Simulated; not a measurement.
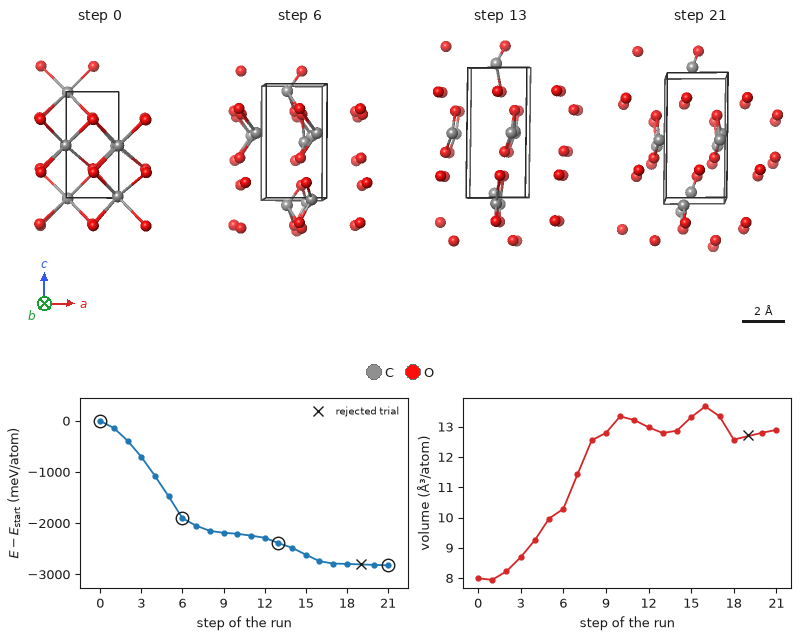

Frames of a relaxation of a crystal of CO (built on the caesium chloride_221 type) (coarse preliminary run), marked on the history of the run. The picture is a ball-and-stick view of the cell of the calculation, seen along the b axis.

Computed with DFT r2SCAN, scalar-relativistic, plane waves, PAW. (plane-wave cutoff 500 eV; k-point mesh 10 × 6 × 6; occupations gaussian; smearing width 0.1 eV; no spin polarisation; cell and atoms relaxed; force threshold 0.015 eV/Å; at most 120 steps)

### Describe the path.

The run was cut off at its time limit before it had confirmed the relaxation, so the last structure need not be the relaxed one. The atom that moves furthest relative to the cell is a C atom (2.05 Å roughly along −a). By element the largest moves are C 2.05 Å, O 1.08 Å. Cell: a 2.510 → 2.892 Å (+15.2 %), b 5.039 → 6.022 Å (+19.5 %), c 5.056 → 5.975 Å (+18.2 %), α 91.4° → 97.2°, β 90.3° → 89.0°, γ 89.8° → 92.0°. Volume +61.4 %. Some distances before and after: C–O 2.188 → 4.547 Å, C–O 2.252 → 4.275 Å, C–O 2.150 → 3.395 Å, C–O 2.131 → 1.133 Å. The space group stays P1 (No. 1). After 20 accepted moves (21 points after the start) the energy has fallen by 2823 meV per atom. The largest force component goes from 1.9 to 1 eV/Å. The pressure goes from −4.50 to 0.51 GPa. The line search rejected the trial step at point 19 of the run, counted from 0. From step 0 to 6: a C atom moves most (1.09 Å), volume +28.7 %, energy −1902 meV per atom. From step 6 to 13: C and O atoms move most (0.70 Å), volume +24.4 %, energy −486 meV per atom. From step 13 to 21: C and O atoms move most (0.73 Å), volume +0.8 %, energy −436 meV per atom.

The r2SCAN cell relaxation behind this (8 atoms in its input) was stopped at its time limit after 15 min of wall time on one thread of Intel Xeon 6975P-C (Granite Rapids), with a peak memory of 0.71 GiB. Launch command: `dft run input.yaml --threads 1 --pin off --max-ram 2560MiB --backend cpu --events-out ev --progress --plain --runs-dir out`. The host was shared, so the time is rough. The program was a development build.
